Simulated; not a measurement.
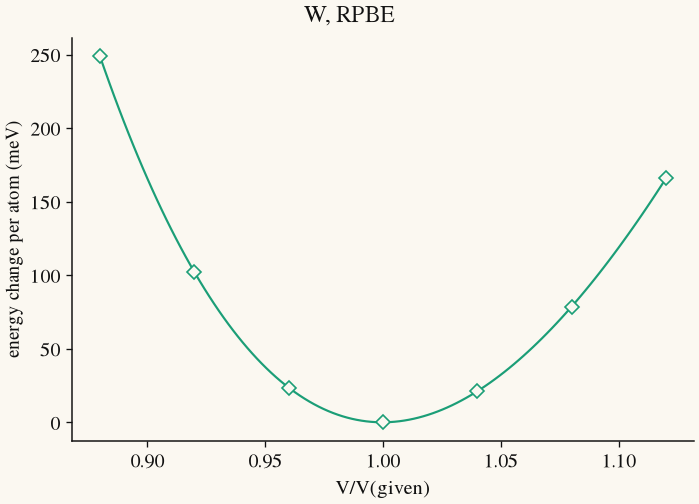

The picture above shows the energy change per atom against V/V(given) for W, space group P6/mmm (No. 191).

Cell as given: a = 4.707 Å, b = 4.707 Å, c = 2.621 Å, α = 90.00°, β = 90.00°, γ = 120.00°; 3 atoms.

Method: plane-wave DFT, scalar-relativistic PAW made under PBE with cores redone for the functional, no dispersion; the given relaxed cell is scaled uniformly, energy at zero smearing counts from the unscaled cell, pressure at the given Fermi-Dirac smearing is positive in compression. Level: RPBE, no spin polarisation.

| setting | value |
| --- | --- |
| wave cutoff | 420 eV |
| smearing width | 0.1 eV |
| k mesh | 9×9×13 |

V(given) is 16.77 Å³/atom.

Give the fitted equation-of-state parameters.

A third-order Birch–Murnaghan fit gives V0 = 16.76 Å³/atom, B0 = 266 GPa and B′ = 4.2.

Timing: 7 timed runs behind this (RPBE equation of state; inputs of 3 atoms) took 2 to 3.3 s of wall time each (median 2.9 s), on 2 threads of Intel Xeon Platinum 8488C (Sapphire Rapids). The hosts were shared, so the times are rough. The program was a development build.
